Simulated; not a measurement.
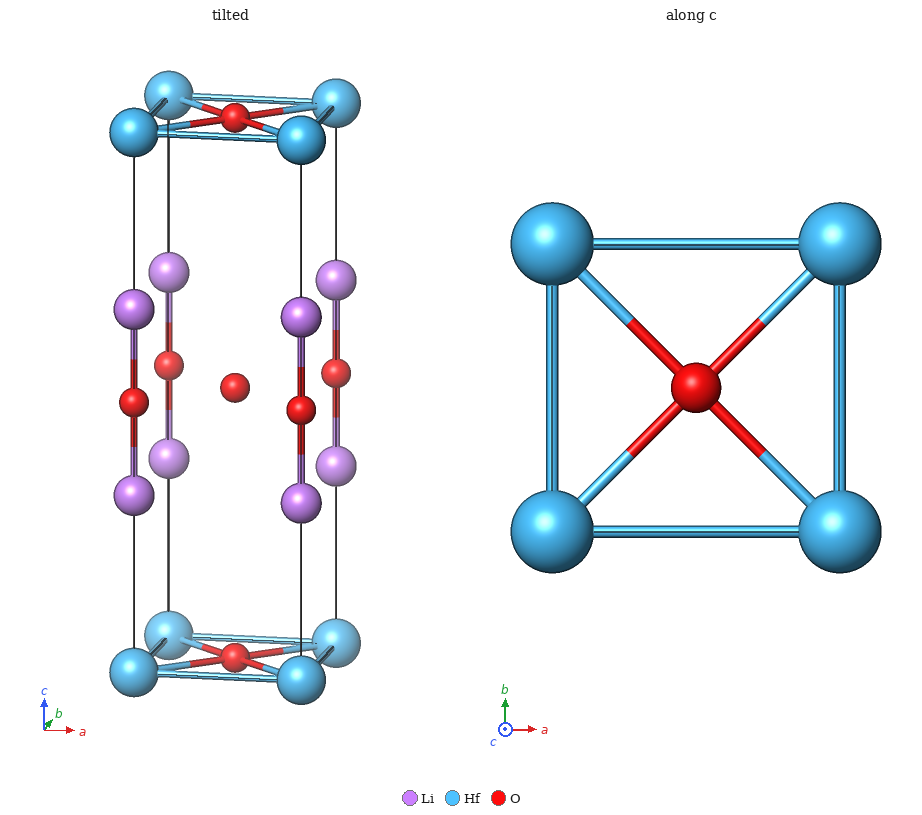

The crystal in a ball-and-stick representation, seen slightly off an axis and along the c axis. The lines enclose the conventional unit cell; boundary atoms appear with their images. Cell: a = 3.03 Å, b = 3.03 Å, c = 9.81 Å, α = 90.00°, β = 90.00°, γ = 90.00°.

The structure comes from a random cell made by a generator, so it need not be a real form of the compound. Earlier steps of the study may have refined or changed the cell and positions. It was run through an electronic-structure code as a DFT input.

### Explain the picture.

The formula is Li₂HfO₃. The structure has P4/mmm (No. 123) symmetry and a primitive tetragonal lattice. One cell contains 2 Li, 1 Hf, 3 O, 6 atoms in all. Around each Li lies one O at about 1.7 Å. Hf is linked to four Hf and four O (about 3.0 Å to Hf, 2.1 Å to O). O takes three kinds of site: 1b with two Li in a linear arrangement at about 1.7 Å; 1d with no bonds drawn; 1c with four Hf in a square planar arrangement at about 2.1 Å.

Theory: DFT PBE, scalar-relativistic, plane waves, PAW. Numerical settings: wavefunction cutoff 420 eV, a 12×12×4 sampling of the Brillouin zone, Gaussian smearing of 0.1 eV, no spin polarisation.

### Metal or not?

A metal: bands cross the Fermi level.

### What does a Bader analysis give?

Li +0.86 e; Hf +0.96 e; O -1.49 to -0.54 e.

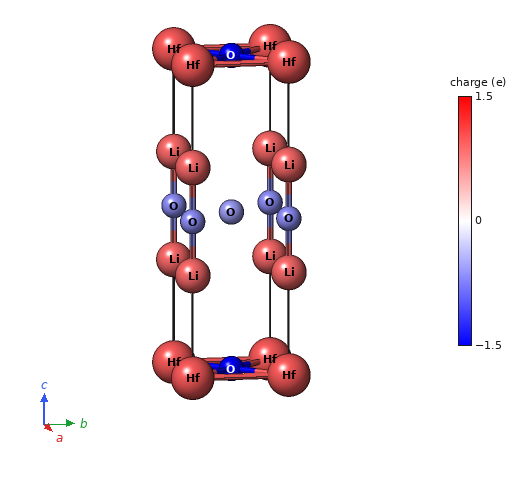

The atoms coloured by those charges. The run's cell of 6 atoms is drawn.

### Does the calculation find this structure at rest?

Yes. All forces vanish to within 0.01 eV/Å. The pressure is 0.0 GPa, close to zero.

The PBE single point behind this (6 atoms in its input) took 2 min of wall time on one thread of Intel Xeon Platinum 8488C (Sapphire Rapids), with a peak memory of 0.64 GiB. Command: `dft run input.yaml --threads 1 --pin off --max-ram 2560MiB --backend cpu --events-out ev --progress --plain --runs-dir out`. The host was shared, so the time is rough. The program was a development build.
